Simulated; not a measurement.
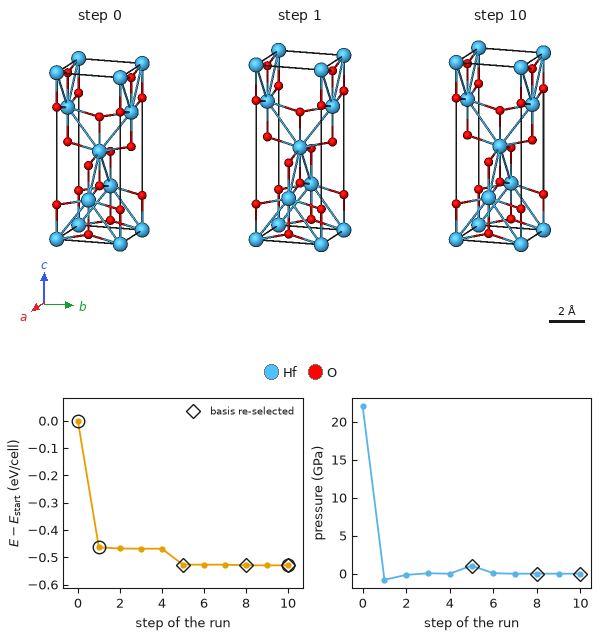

Frames of a relaxation of crystalline HfO2 (built on the anatase host type), marked on the history of the run. Style: ball-and-stick. Shown: the conventional cell (2 times the calculation's cell), slightly off an axis. Lengths and directions refer to the drawn axes.

Method: DFT, PBE, plane waves, PAW. Set-up: plane-wave cutoff 420 eV; k-point mesh 8 × 8 × 8; occupations fermi dirac; smearing width 0.02 eV; no spin polarisation; cell and atoms relaxed; force threshold 0.005 eV/Å.

What happens along the run?

The largest moves relative to the cell, 0.058 Å, are those of O atoms. Hf stays in place. The volume changes by +10.8 %, with a = b 3.937 → 4.019 Å (+2.1 %), c 10.008 → 10.647 Å (+6.4 %). Some distances before and after: Hf–Hf 3.184 → 3.335 Å, Hf–O 2.073 → 2.147 Å, Hf–O 2.015 → 2.074 Å. Among the angles between lasting bonds that change: Hf–O–Hf 155.4° → 151.3°, Hf–O–Hf 102.3° → 104.4°. The space group stays I4_1/amd (No. 141). After 7 accepted moves (10 points after the start) the energy has fallen by 0.529 eV per cell of the calculation. The largest force component goes from 0.24 to under 0.0001 eV/Å. Pressure: 22.03 GPa at the start and 0.00 GPa at the end. The SCF was repeated 3 times at an unchanged geometry on a basis and grid sized afresh for the cell, which shifted the energy by 58.2 meV per cell of the calculation at most. Cost: 40 s on 2 threads of AMD EPYC 7R13 Processor (Zen 3), on a shared host, peak memory 0.63 GiB. Energy changes below include the shifts from bases selected anew. From step 0 to 1: O atoms move most (0.04 Å), volume +10.4 %, energy −0.464 eV per cell of the calculation. From step 1 to 10: O atoms move most (0.02 Å), volume +0.4 %, energy −65.7 meV per cell of the calculation.
